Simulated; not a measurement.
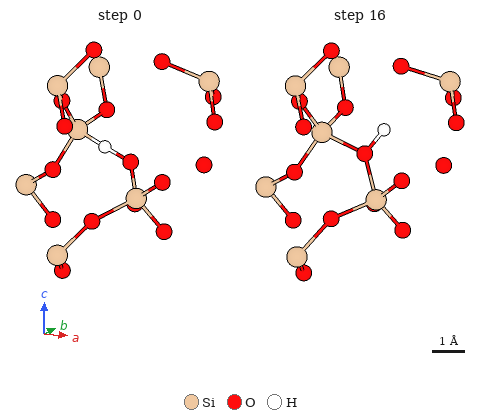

The structure of a defect cell of composition Si54O108H (cell charge +1) before (left) and after (right) a relaxation, at one scale.

The picture is a ball-and-stick view of the atoms within 4.2 Å of the atom that moves most (axes of the cell of the calculation (origin shifted)), seen slightly off an axis.

Method: DFT, PBEsol, PAW, plane waves. (plane-wave cutoff 420 eV; k-point mesh 1 × 1 × 1; mesh shifted by (0.25, 0.25, 0.25); no spin polarisation; atoms relaxed in a fixed cell; force threshold 0.03 eV/Å; at most 80 steps)

What changed between the two?

After 16 geometry steps the energy has fallen by 11.480 eV per cell of the calculation. The largest force component goes from 15 to 0.024 eV/Å. The largest move is that of the H atom, 1.50 Å along [3 1 2]. Largest moves by element: H 1.50 Å, O 0.33 Å, Si 0.21 Å. The lattice vectors keep their values. Among the contacts that change: H–Si 1.177 → 2.260 Å, O–Si 2.245 → 1.759 Å, O–Si 1.451 → 1.774 Å, H–O 1.069 → 0.996 Å. New near contacts form, among them: O–Si (2.25 → 1.76 Å). Near contacts open, among them: H–Si (1.18 → 2.26 Å). Bond angles that change, for instance: Si–O–H 136.5° → 112.8°, Si–O–Si 129.2° → 141.4°, O–Si–O 114.9° → 104.7°.

Limits of the set-up: the cell is charged, on a uniform background, and energies carry no finite-size correction.

The PBEsol relaxation behind this (163 atoms in its input) took 50 s (wall time) on one NVIDIA GB300 GPU, with 8 threads of Arm Neoverse V2. Command: `dft run in.yaml --threads 8 --pin off --max-ram 118750MiB --runs-dir r --events-out ev --progress --plain --backend cuda --devices 0,`. The host was shared, so the time is rough. The program was a development build.
